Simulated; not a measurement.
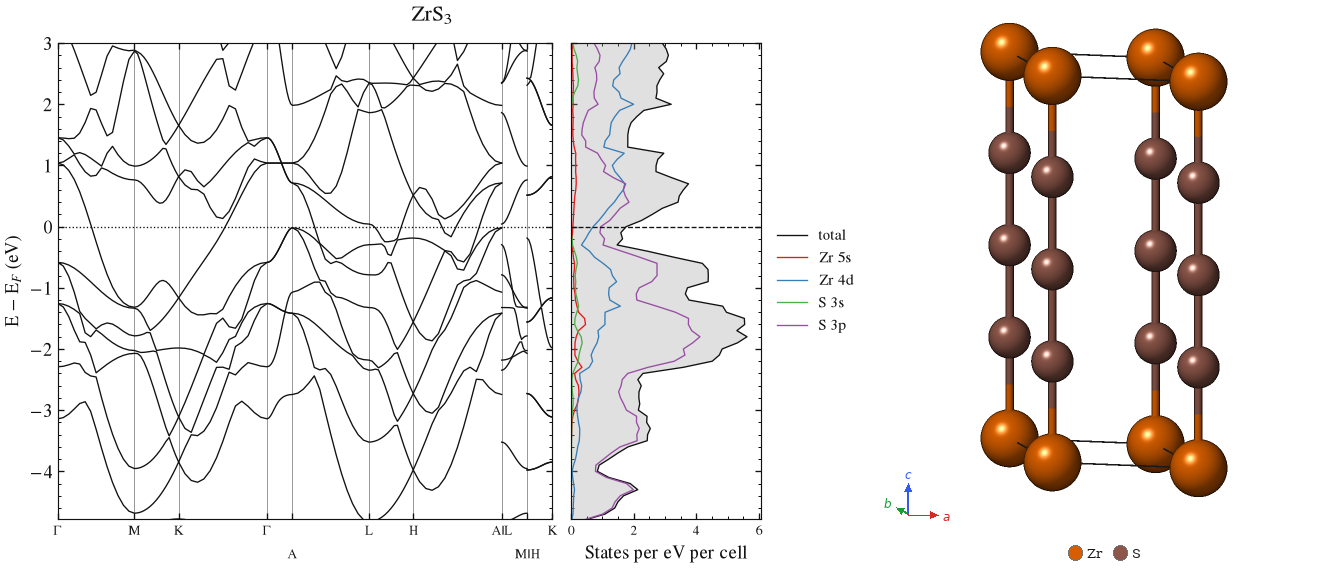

Band structure and density of states, beside the structure. Energies are counted from the Fermi level. The partial curves are projected on Löwdin-orthogonalised atomic shells.

System: ZrS$_{3}$, space group P6/mmm, 4 atoms in the cell.

```xyz
4
Lattice="3.4874 0.0000 0.0000 -1.7437 3.0202 0.0000 0.0000 0.0000 9.1069" Properties=species:S:1:pos:R:3 pbc="T T T"
Zr    0.0000    0.0000    0.0000
S     0.0000    0.0000    2.3794
S     0.0000    0.0000    6.7275
S     0.0000    0.0000    4.5535
```

Level of theory: DFT PBE, scalar-relativistic, plane waves, PAW, no spin polarisation, 18×18×6 k mesh, 420 eV cutoff, Gaussian smearing of 0.1 eV.

Q: Metal, semiconductor or insulator?

A: A metal: bands cross the Fermi level along this path.

Q: What carries the states at the Fermi level?

A: By projected weight, the states within 0.3 eV of the Fermi level are S 3p (60 %) and Zr 4d (35 %).

The structure is an invented one, so it need not be a known or stable phase.
